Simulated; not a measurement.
# Cu in Ru(0001), 2x2: scattering by a point defect, part 2 of 3

Aim: the resistance that Cu in Ru(0001), 2x2 adds to the host.

unnamed code; plane-wave DFT, PBE, PAW files; ballistic transport by layer matching (Landauer), zero bias; PAW set soft_1 (the session's first sound run).

So far, resistivity per at.% scaled from this dense plane, with the factor 3/4 for isotropic scattering (µΩ cm): step 3 (resistance at ideal sites) 4.88.

### Step 4. Relaxing the neighbours

The neighbours of the defect are let go while the lead's layers stay on their sites, since a lead must repeat to 0.01 Å.

This step: plane-wave DFT, PBE, PAW files; relaxation with the lead's layers held; PAW set soft_1.

Contents of input.yaml:

```yaml
crystal:
  lattice:
    - [5.4116, 0.0, 0.0]
    - [-2.7058, 4.6865830751, 0.0]
    - [0.0, 0.0, 34.2552]
  atoms:
    - { symbol: Ru, position: [0.1666666667, 0.3333333333, 0.03125] }
    - { symbol: Ru, position: [0.1666666667, 0.8333333333, 0.03125] }
    - { symbol: Ru, position: [0.6666666667, 0.3333333333, 0.03125] }
    - { symbol: Ru, position: [0.6666666667, 0.8333333333, 0.03125] }
    - { symbol: Ru, position: [0.3333333333, 0.1666666667, 0.09375] }
    - { symbol: Ru, position: [0.3333333333, 0.6666666667, 0.09375] }
    - { symbol: Ru, position: [0.8333333333, 0.1666666667, 0.09375] }
    - { symbol: Ru, position: [0.8333333333, 0.6666666667, 0.09375] }
    - { symbol: Ru, position: [0.1666666667, 0.3333333333, 0.15625] }
    - { symbol: Ru, position: [0.1666666667, 0.8333333333, 0.15625] }
    - { symbol: Ru, position: [0.6666666667, 0.3333333333, 0.15625] }
    - { symbol: Ru, position: [0.6666666667, 0.8333333333, 0.15625] }
    - { symbol: Ru, position: [0.3333333333, 0.1666666667, 0.21875] }
    - { symbol: Ru, position: [0.3333333333, 0.6666666667, 0.21875] }
    - { symbol: Ru, position: [0.8333333333, 0.1666666667, 0.21875] }
    - { symbol: Ru, position: [0.8333333333, 0.6666666667, 0.21875] }
    - { symbol: Ru, position: [0.1666666667, 0.3333333333, 0.28125] }
    - { symbol: Ru, position: [0.1666666667, 0.8333333333, 0.28125] }
    - { symbol: Ru, position: [0.6666666667, 0.3333333333, 0.28125] }
    - { symbol: Ru, position: [0.6666666667, 0.8333333333, 0.28125] }
    - { symbol: Ru, position: [0.3333333333, 0.1666666667, 0.34375] }
    - { symbol: Ru, position: [0.3333333333, 0.6666666667, 0.34375] }
    - { symbol: Ru, position: [0.8333333333, 0.1666666667, 0.34375] }
    - { symbol: Ru, position: [0.8333333333, 0.6666666667, 0.34375] }
    - { symbol: Ru, position: [0.1666666667, 0.3333333333, 0.40625] }
    - { symbol: Ru, position: [0.1666666667, 0.8333333333, 0.40625] }
    - { symbol: Ru, position: [0.6666666667, 0.3333333333, 0.40625] }
    - { symbol: Ru, position: [0.6666666667, 0.8333333333, 0.40625] }
    - { symbol: Ru, position: [0.3333333333, 0.1666666667, 0.46875] }
    - { symbol: Ru, position: [0.3333333333, 0.6666666667, 0.46875] }
    - { symbol: Ru, position: [0.8333333333, 0.1666666667, 0.46875] }
    - { symbol: Ru, position: [0.8333333333, 0.6666666667, 0.46875] }
    - { symbol: Cu, position: [0.1666666667, 0.3333333333, 0.53125] }
    - { symbol: Ru, position: [0.1666666667, 0.8333333333, 0.53125] }
    - { symbol: Ru, position: [0.6666666667, 0.3333333333, 0.53125] }
    - { symbol: Ru, position: [0.6666666667, 0.8333333333, 0.53125] }
    - { symbol: Ru, position: [0.3333333333, 0.1666666667, 0.59375] }
    - { symbol: Ru, position: [0.3333333333, 0.6666666667, 0.59375] }
    - { symbol: Ru, position: [0.8333333333, 0.1666666667, 0.59375] }
    - { symbol: Ru, position: [0.8333333333, 0.6666666667, 0.59375] }
    - { symbol: Ru, position: [0.1666666667, 0.3333333333, 0.65625] }
    - { symbol: Ru, position: [0.1666666667, 0.8333333333, 0.65625] }
    - { symbol: Ru, position: [0.6666666667, 0.3333333333, 0.65625] }
    - { symbol: Ru, position: [0.6666666667, 0.8333333333, 0.65625] }
    - { symbol: Ru, position: [0.3333333333, 0.1666666667, 0.71875] }
    - { symbol: Ru, position: [0.3333333333, 0.6666666667, 0.71875] }
    - { symbol: Ru, position: [0.8333333333, 0.1666666667, 0.71875] }
    - { symbol: Ru, position: [0.8333333333, 0.6666666667, 0.71875] }
    - { symbol: Ru, position: [0.1666666667, 0.3333333333, 0.78125] }
    - { symbol: Ru, position: [0.1666666667, 0.8333333333, 0.78125] }
    - { symbol: Ru, position: [0.6666666667, 0.3333333333, 0.78125] }
    - { symbol: Ru, position: [0.6666666667, 0.8333333333, 0.78125] }
    - { symbol: Ru, position: [0.3333333333, 0.1666666667, 0.84375] }
    - { symbol: Ru, position: [0.3333333333, 0.6666666667, 0.84375] }
    - { symbol: Ru, position: [0.8333333333, 0.1666666667, 0.84375] }
    - { symbol: Ru, position: [0.8333333333, 0.6666666667, 0.84375] }
    - { symbol: Ru, position: [0.1666666667, 0.3333333333, 0.90625] }
    - { symbol: Ru, position: [0.1666666667, 0.8333333333, 0.90625] }
    - { symbol: Ru, position: [0.6666666667, 0.3333333333, 0.90625] }
    - { symbol: Ru, position: [0.6666666667, 0.8333333333, 0.90625] }
    - { symbol: Ru, position: [0.3333333333, 0.1666666667, 0.96875] }
    - { symbol: Ru, position: [0.3333333333, 0.6666666667, 0.96875] }
    - { symbol: Ru, position: [0.8333333333, 0.1666666667, 0.96875] }
    - { symbol: Ru, position: [0.8333333333, 0.6666666667, 0.96875] }
kpoints:
  mp_grid: { grid: [5, 5, 1] }
hamiltonian:
  xc: pbe
  pseudopotentials: { kind: paw, paw: { folder: soft_1 } }
scf:
  occupations: { method: fermi_dirac, width: 0.1 }
relax:
  f_tol: 0.03
  max_steps: 40
  constraints:
    - { sites: [0, 1, 2, 3, 4, 5, 6, 7, 8, 9, 10, 11, 12, 13, 14, 15, 16, 17, 18, 19, 44, 45, 46, 47, 48, 49, 50, 51, 52, 53, 54, 55, 56, 57, 58, 59, 60, 61, 62, 63] }
```

On the command line:

```sh
dft run input.yaml --threads 4 --pin off --max-ram 15360MiB --backend cpu --events-out ev --progress --plain --runs-dir out
```

Numbers of over 12 decimals in the logs are rounded to 6 here.

The program printed:

```text
Warning: crystal.symmetry: narrowed to the stabiliser of the relax constraints — unitary ops 12 → 6; lowered at sites 20, 21, 22, 23, 44, 45, 46, 47 (the operations that carried what is held of a site onto what its image site leaves free; the constrained walk keeps no symmetry that its constraints do not admit)
[...]
Crystal: 64 atoms, lattice volume = 868.777 Å³
Basis set: ecut = 420 eV, 16909 PW (Γ), exchange–correlation on 80×80×480 points (8 copies of the dense FFT grid, shifted against one another)
Bands: 617, of which v1, the nominal top of the filled ones, is band 514 counted from 1 (513 counted from 0)
Symmetry: 6 space group operations
k-points: 5 of 25 (time reversal used)
[...]
SCF iter   1: F=—  HF=-377028.488580 eV  |F-HF|=—  |Δ(HF+E_count)|=         —  Δρ=1.27e-1  dr2=1.39e3  ethr=3.10e-3  ⟨swp⟩=5.0  Hψ=9899  notcnv=0  defer=3
[...]
SCF iter  10: F=-376984.623324 eV  HF=-376984.623329 eV  |F-HF|=5.28e-6  |Δ(HF+E_count)|=   8.85e-6  Δρ=9.29e-6  dr2=3.82e-6  ethr=2.19e-9  ⟨swp⟩=3.0  Hψ=8203  notcnv=0
SCF 1 converged in 10 iterations: F = -376984.623324 eV  dr2 = 3.82e-6
[...]
relax step   1: F+E_penalty+E_count = -376984.62332417 eV  Δ(F+E_penalty+E_count) = +0.000e0 eV  max|allowed force component| = 3.210e-1 eV/Å  Δτ_max = 0.0000 Å  (10 SCF iters, dr2 threshold 2.25e-5 eV, accepted)
[...]
iter 1 solved again at ethr=3.74e-6 eV; its pass at ethr=3.10e-3 eV (dr2=3.84e-2 eV) is discarded
[...]
SCF iter   6: F=-376984.656861 eV  HF=-376984.656863 eV  |F-HF|=2.17e-6  |Δ(HF+E_count)|=   8.43e-7  Δρ=5.39e-6  dr2=2.25e-6  ethr=6.27e-10  ⟨swp⟩=3.0  Hψ=8251  notcnv=0
SCF 2 converged in 6 iterations: F = -376984.656861 eV  dr2 = 2.25e-6
[...]
relax step   2: F+E_penalty+E_count = -376984.65686110 eV  Δ(F+E_penalty+E_count) = -3.354e-2 eV  max|allowed force component| = 4.818e-2 eV/Å  Δτ_max = 0.0276 Å  (6 SCF iters, dr2 threshold 6.44e-6 eV, accepted)
SCF iter   1: F=—  HF=-376984.656336 eV  |F-HF|=—  |Δ(HF+E_count)|=         —  Δρ=3.19e-4  dr2=7.31e-3  ethr=1.37e-6  ⟨swp⟩=2.6  Hψ=5226  notcnv=0  defer=49
[...]
SCF iter   7: F=-376984.657787 eV  HF=-376984.657787 eV  |F-HF|=1.14e-8  |Δ(HF+E_count)|=   1.66e-8  Δρ=5.90e-7  dr2=1.28e-8  ethr=9.74e-12  ⟨swp⟩=3.0  Hψ=8211  notcnv=0
SCF 3 converged in 7 iterations: F = -376984.657787 eV  dr2 = 1.28e-8
relax step   3: F+E_penalty+E_count = -376984.65778663 eV  Δ(F+E_penalty+E_count) = -9.255e-4 eV  max|allowed force component| = 7.172e-3 eV/Å  Δτ_max = 0.0056 Å  (7 SCF iters, accepted)
SCF converged after 7 iterations
Free energy (F): -376984.657787 eV
[...]
Internal energy: -376982.540289 eV  (E = F + TS)
E sigma→0 (E₀):  -376983.599038 eV
Entropy (-TS):   -2.117498 eV (-33.086 meV/atom)
Fermi energy:    23.209785 eV
[...]
--- Forces (eV/Å), atoms counted from 1 ---
  atom   1  Ru    -0.00000000     0.00000000     0.00178790
  atom   2  Ru     0.00413315     0.00238627    -0.00088136
  atom   3  Ru     0.00000000    -0.00477255    -0.00088136
  atom   4  Ru    -0.00413315     0.00238627    -0.00088136
  atom   5  Ru     0.00328952    -0.00189920    -0.00892326
  atom   6  Ru     0.00000000     0.00379841    -0.00892326
  atom   7  Ru    -0.00328952    -0.00189920    -0.00892326
  atom   8  Ru     0.00000000    -0.00000000     0.01971259
  atom   9  Ru     0.00000000     0.00000000     0.06513508
  atom  10  Ru    -0.00233826    -0.00135000    -0.00222828
  atom  11  Ru     0.00000000     0.00270000    -0.00222828
  atom  12  Ru     0.00233826    -0.00135000    -0.00222828
  atom  13  Ru     0.01273150    -0.00735054    -0.03695252
  atom  14  Ru    -0.00000000     0.01470107    -0.03695252
  atom  15  Ru    -0.01273150    -0.00735054    -0.03695252
  atom  16  Ru     0.00000000    -0.00000000     0.05730044
  atom  17  Ru     0.00000000     0.00000000     0.14319297
  atom  18  Ru    -0.01365803    -0.00788547    -0.03923977
  atom  19  Ru    -0.00000000     0.01577094    -0.03923977
  atom  20  Ru     0.01365803    -0.00788547    -0.03923977
  atom  21  Ru    -0.00090842     0.00052448     0.00272163
  atom  22  Ru     0.00000000    -0.00104896     0.00272163
  atom  23  Ru     0.00090842     0.00052448     0.00272163
  atom  24  Ru     0.00000000    -0.00000000     0.00290212
  atom  25  Ru     0.00000000     0.00000000     0.00136897
  atom  26  Ru     0.00083391     0.00048146    -0.00171644
  atom  27  Ru    -0.00000000    -0.00096291    -0.00171644
  atom  28  Ru    -0.00083391     0.00048146    -0.00171644
  atom  29  Ru     0.00117560    -0.00067873    -0.00060084
  atom  30  Ru    -0.00000000     0.00135747    -0.00060084
  atom  31  Ru    -0.00117560    -0.00067873    -0.00060084
  atom  32  Ru     0.00000000    -0.00000000     0.00419705
  atom  33  Cu     0.00000000     0.00000000     0.00109185
  atom  34  Ru     0.00517328     0.00298680    -0.00144332
  atom  35  Ru     0.00000000    -0.00597359    -0.00144332
  atom  36  Ru    -0.00517328     0.00298680    -0.00144332
  atom  37  Ru     0.00080637    -0.00046556     0.00072017
  atom  38  Ru     0.00000000     0.00093112     0.00072017
  atom  39  Ru    -0.00080637    -0.00046556     0.00072017
  atom  40  Ru     0.00000000    -0.00000000     0.00080380
[...]
atom  53  Ru     0.01261943    -0.00728583     0.03477857
  atom  54  Ru     0.00000000     0.01457166     0.03477857
  atom  55  Ru    -0.01261943    -0.00728583     0.03477857
  atom  56  Ru    -0.00000000    -0.00000000    -0.04042166
  atom  57  Ru    -0.00000000     0.00000000    -0.05269928
  atom  58  Ru    -0.00232323    -0.00134132    -0.00114808
  atom  59  Ru     0.00000000     0.00268263    -0.00114808
  atom  60  Ru     0.00232323    -0.00134132    -0.00114808
  atom  61  Ru     0.00287217    -0.00165825     0.00606885
  atom  62  Ru    -0.00000000     0.00331649     0.00606885
  atom  63  Ru    -0.00287217    -0.00165825     0.00606885
  atom  64  Ru     0.00000000    -0.00000000    -0.01125464
  max |Σ_I F_I| component: 2.47e-5 eV/Å
--- Relaxed structure (3 steps of the walk, 3 accepted, 0 SCFs on fresh bases) ---
  F+E_penalty+E_count = -376984.65778663 eV   max|allowed force component| = 7.172e-3 eV/Å
  atoms:
    - { symbol: Ru, position: [0.166667, 0.333333, 0.03125] }
    - { symbol: Ru, position: [0.166667, 0.833333, 0.03125] }
    - { symbol: Ru, position: [0.666667, 0.333333, 0.03125] }
    - { symbol: Ru, position: [0.666667, 0.833333, 0.03125] }
    - { symbol: Ru, position: [0.333333, 0.166667, 0.093750] }
    - { symbol: Ru, position: [0.333333, 0.666667, 0.093750] }
    - { symbol: Ru, position: [0.833333, 0.166667, 0.093750] }
    - { symbol: Ru, position: [0.833333, 0.666667, 0.093750] }
    - { symbol: Ru, position: [0.166667, 0.333333, 0.15625] }
    - { symbol: Ru, position: [0.166667, 0.833333, 0.15625] }
    - { symbol: Ru, position: [0.666667, 0.333333, 0.15625] }
    - { symbol: Ru, position: [0.666667, 0.833333, 0.15625] }
    - { symbol: Ru, position: [0.333333, 0.166667, 0.218750] }
    - { symbol: Ru, position: [0.333333, 0.666667, 0.218750] }
    - { symbol: Ru, position: [0.833333, 0.166667, 0.218750] }
    - { symbol: Ru, position: [0.833333, 0.666667, 0.218750] }
    - { symbol: Ru, position: [0.166667, 0.333333, 0.28125] }
    - { symbol: Ru, position: [0.166667, 0.833333, 0.28125] }
    - { symbol: Ru, position: [0.666667, 0.333333, 0.28125] }
    - { symbol: Ru, position: [0.666667, 0.833333, 0.28125] }
    - { symbol: Ru, position: [0.333229, 0.166771, 0.343643] }
    - { symbol: Ru, position: [0.333229, 0.666457, 0.343643] }
    - { symbol: Ru, position: [0.833543, 0.166771, 0.343643] }
    - { symbol: Ru, position: [0.833333, 0.666667, 0.344278] }
    - { symbol: Ru, position: [0.166667, 0.333333, 0.406381] }
    - { symbol: Ru, position: [0.166888, 0.833444, 0.406372] }
    - { symbol: Ru, position: [0.666556, 0.333112, 0.406372] }
    - { symbol: Ru, position: [0.666556, 0.833444, 0.406372] }
    - { symbol: Ru, position: [0.332296, 0.167704, 0.468145] }
    - { symbol: Ru, position: [0.332296, 0.664591, 0.468145] }
    - { symbol: Ru, position: [0.835409, 0.167704, 0.468145] }
    - { symbol: Ru, position: [0.833333, 0.666667, 0.469318] }
    - { symbol: Cu, position: [0.166667, 0.333333, 0.531275] }
    - { symbol: Ru, position: [0.166482, 0.833241, 0.531263] }
    - { symbol: Ru, position: [0.666759, 0.333518, 0.531263] }
    - { symbol: Ru, position: [0.666759, 0.833241, 0.531263] }
    - { symbol: Ru, position: [0.332326, 0.167674, 0.594387] }
    - { symbol: Ru, position: [0.332326, 0.664652, 0.594387] }
    - { symbol: Ru, position: [0.835348, 0.167674, 0.594387] }
    - { symbol: Ru, position: [0.833333, 0.666667, 0.593216] }
    - { symbol: Ru, position: [0.166667, 0.333333, 0.656112] }
[...]
- { symbol: Ru, position: [0.333333, 0.166667, 0.84375] }
    - { symbol: Ru, position: [0.333333, 0.666667, 0.84375] }
    - { symbol: Ru, position: [0.833333, 0.166667, 0.84375] }
    - { symbol: Ru, position: [0.833333, 0.666667, 0.84375] }
    - { symbol: Ru, position: [0.166667, 0.333333, 0.906250] }
    - { symbol: Ru, position: [0.166667, 0.833333, 0.906250] }
    - { symbol: Ru, position: [0.666667, 0.333333, 0.906250] }
    - { symbol: Ru, position: [0.666667, 0.833333, 0.906250] }
    - { symbol: Ru, position: [0.333333, 0.166667, 0.96875] }
    - { symbol: Ru, position: [0.333333, 0.666667, 0.96875] }
    - { symbol: Ru, position: [0.833333, 0.166667, 0.96875] }
    - { symbol: Ru, position: [0.833333, 0.666667, 0.96875] }
```

Run time: 7.3 min. Hardware: 4 threads of Arm Neoverse V1, shared host; peak memory 8 GiB.

Step by step:

```tsv
step	energy less that of the first step (eV)	largest force component (eV/Å)
1	0.0000	0.3210
2	-0.0335	0.0482
3	-0.0345	0.0072
```

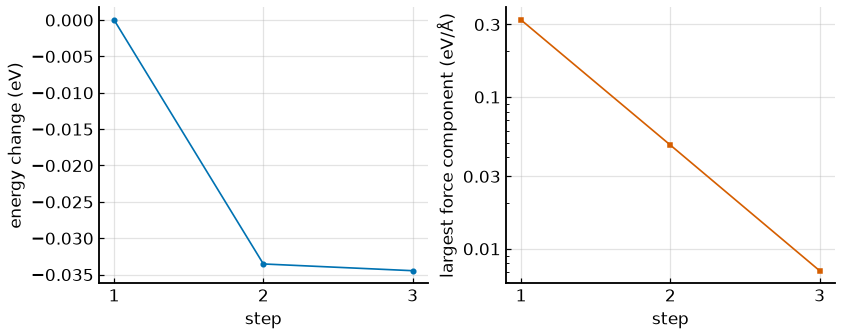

Energy and largest force along the relaxation.

The atoms that moved most (Å):

```tsv
atom	dx	dy	dz	length
Ru39	0.008	0.005	0.022	0.024
Ru37	-0.008	0.005	0.022	0.024
Ru38	0.000	-0.009	0.022	0.024
Ru31	0.008	0.005	-0.021	0.023
Ru29	-0.008	0.005	-0.021	0.023
Ru30	0.000	-0.010	-0.021	0.023
Ru32	0.000	0.000	0.019	0.019
Ru40	0.000	0.000	-0.018	0.018
```

Numbers from this step:

```yaml
free_energy: -376984.6578 eV
energy_at_zero_smearing: -376983.5990 eV
```

The largest force component on a free atom ends at 0.0072 eV/Å, under the tolerance of 0.03, after 3 steps.

(Continued in part 3 of 3.)

[Logs are printed without paths, hosts, clocks, repeated set-up lines and the standing remarks that a program may print on its own settings, such as how far it seeks lower states.]

[Hosts, paths, dates, database ids (printed as entryN), source tags and the programs' standing remarks are cut or masked in the printed files.]
